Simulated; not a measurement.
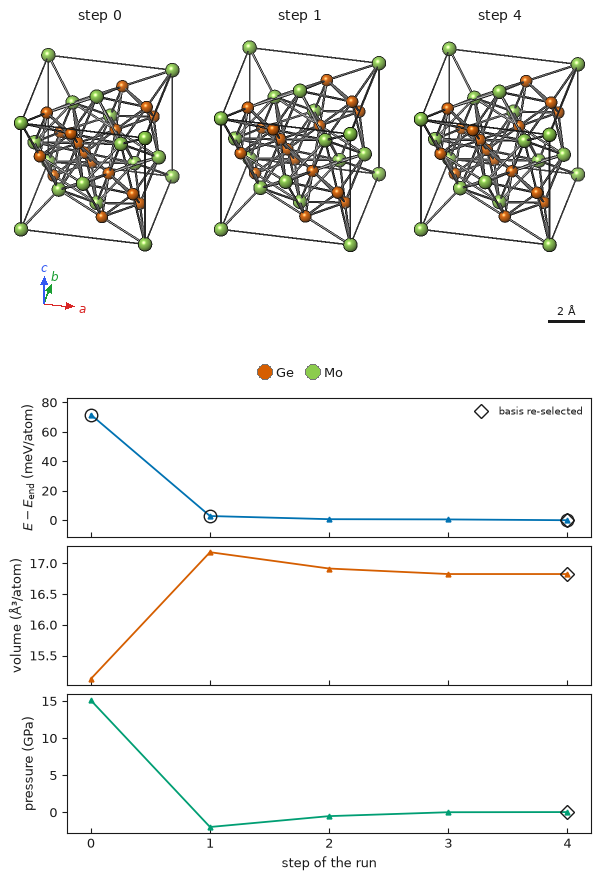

Frames of a relaxation of a crystal of Ge₂Mo (built on the cubic Laves (C15)_227 type) (coarse preliminary run), marked on the history of the run. A ball-and-stick model of the conventional cell (4 times the calculation's cell), seen from a free direction. Lengths and directions refer to the drawn axes.

Case: cubic Laves (C15) type (Fd-3m, No. 227).

Method: DFT PBE, scalar-relativistic, plane waves, PAW.

The input:
```yaml
crystal:
  lattice:
    - [0.0, 3.5664632882, 3.5664632882]
    - [3.5664632882, 0.0, 3.5664632882]
    - [3.5664632882, 3.5664632882, 0.0]
  atoms:
    - { symbol: Ge, position: [0.625, 0.625, 0.625] }
    - { symbol: Ge, position: [0.125, 0.625, 0.625] }
    - { symbol: Ge, position: [0.625, 0.625, 0.125] }
    - { symbol: Ge, position: [0.625, 0.125, 0.625] }
    - { symbol: Mo, position: [0.0, 0.0, 0.0] }
    - { symbol: Mo, position: [0.25, 0.25, 0.25] }
basis:
  ecutwfc: 420
kpoints:
  mp_grid: { grid: [4, 4, 4] }
hamiltonian:
  xc: pbe
scf:
  occupations: { method: gaussian, width: 0.1 }
  lower_state_search: "off"
output:
  forces: true
  stress: true
  eigenvalues: true
relax:
  adjacent_minimum: "off"
  f_tol: 0.04
  max_steps: 70
  cell: { stress_tol: 0.4 }
```

Command:
```bash
dft run input.yaml --threads 1 --pin off --max-ram 2560MiB --backend cpu --events-out ev --progress --plain --runs-dir out
```

Describe the path.

Answer. After 3 accepted moves (4 points after the start) the energy has fallen by 71.7 meV per atom. All forces vanish by symmetry, so only the cell relaxes. Pressure: 15.11 GPa at the start and 0.04 GPa at the end. At 1 point the geometry stayed and the basis and grid were re-selected for the new cell (energy shift of 0.5 meV per atom at most each time). No atom moves by more than 0.005 Å relative to the cell. Cell: a = b = c 7.133 → 7.391 Å (+3.6 %). Volume +11.3 %. Some distances before and after: Mo5–Mo6 3.089 → 3.201 Å, Ge1–Mo5 2.957 → 3.064 Å, Ge1–Ge2 2.522 → 2.613 Å. The space group stays Fd-3m (No. 227). The run took 13 s on 1 thread of Arm Neoverse V2 (shared host), peak memory 0.37 GiB. From step 0 to 1: volume +13.6 %, energy −68.9 meV per atom. From step 1 to 4: volume −2.1 %, energy −2.8 meV per atom.

| step | E − E(0), meV/atom | pressure, GPa | volume, Å³/atom | note |
| --- | --- | --- | --- | --- |
| 0 | 0.00 | 15.11 | 15.121 |  |
| 1 | -68.87 | -1.97 | 17.181 |  |
| 2 | -71.01 | -0.50 | 16.916 |  |
| 3 | -71.17 | 0.02 | 16.826 |  |
| 4 | -71.72 | 0.04 | 16.826 | same geometry, new basis |
